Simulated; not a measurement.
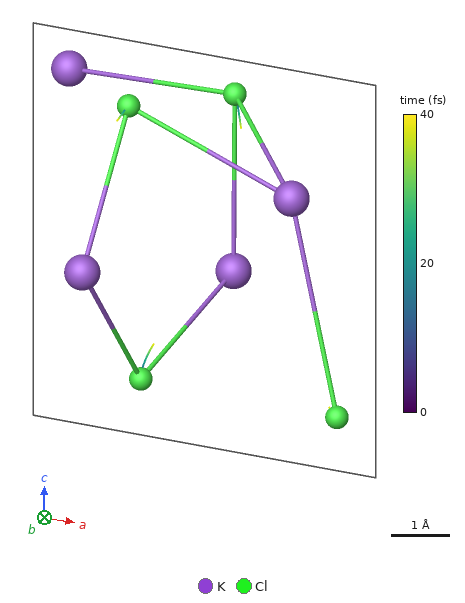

Molecular dynamics of an amorphous cell of composition KCl (8 atoms in the cell), 40 fs long. Lines trace each atom's path, coloured by time; spheres stand at the starting positions. Seen along the b axis in the simulation cell.

The calculation used an electronic-structure code, DFT, PAW plane waves, PBE. Run with plane-wave cutoff 420 eV; k-point mesh 3 × 2 × 2; Fermi-Dirac smearing 0.05 eV; Nosé-Hoover thermostat (NVT); set temperature 300 K; time step 2 fs.

**How do the atoms move?**

In the second half of the run the atoms are, in the root-mean-square, this far from where they began (common drift taken out): Cl 0.42 Å, K 0.12 Å. The run lasts only 40 fs, too short to tell vibration from diffusion. The mean temperature in the second half is 3117 K (standard deviation 220 K). That is above the set 300 K, because the structure releases potential energy faster than the thermostat removes it. The potential energy still changes at the end, so equilibrium isn't shown. The potential energy in the second half lies on average 420 meV per atom below the first frame. The first frame is far from relaxed (forces up to 4.0 eV/Å), so much of the motion is the structure settling.

Limits of the set-up: the periodic images lie only 6.1 Å apart, so the values are limited by the cell's size.

Time and hardware: the run behind this (8 atoms in its input) took 1.9 min of wall time on 2 threads (processor not recorded). Command: `dft run input.yaml --threads 2 --pin off --max-ram 2560MiB --backend cpu --events-out ev --progress --plain --runs-dir out`. The program was a development build.
